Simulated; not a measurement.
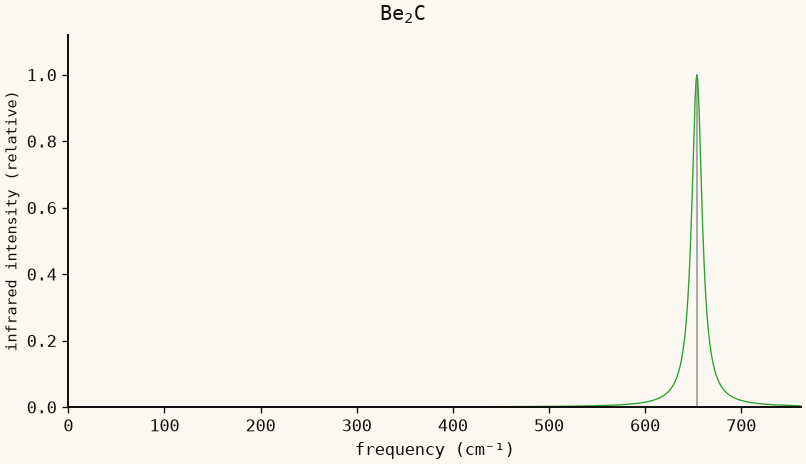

The plot gives the computed infrared spectrum of the zone-centre phonons for Be₂C, space group Fm-3m (No. 225) (cell built by us, not taken from a database). Lines are broadened by Lorentzians of 13 cm⁻¹ full width; the spectrum is scaled to its strongest line. These are zero-field (TO) frequencies; inactive modes don't show.

Starting cell:
```
CELL_PARAMETERS angstrom
0.00000 2.15540 2.15540
2.15540 0.00000 2.15540
2.15540 2.15540 0.00000
ATOMIC_POSITIONS crystal
C 0.00000 0.00000 0.00000
Be 0.25000 0.25000 0.25000
Be 0.75000 0.75000 0.75000
```

Computed with an electronic-structure code: infrared-active and silent optical phonons at the zone centre of an insulator with atoms at rest in the given cell, intensity summed over the level, zero macroscopic field, imaginary frequencies are negative, field response on a mesh refined by the program; PAW. Level: PBEsol, no spin polarisation.

- wave cutoff: 420 eV
- k mesh: 12×12×12
- occupations: fixed
- pressure: 0 GPa

Which are the strongest infrared lines?

The strongest infrared line is at 653.9 cm⁻¹, the only infrared-active level.

Time and hardware: the PBEsol phonon run behind this took 64 s on one thread (processor not recorded). Command: `dft run input.yaml --threads 1 --pin off --max-ram 1228MiB --backend cpu --events-out ev --progress --plain --runs-dir out`. The program was a development build.
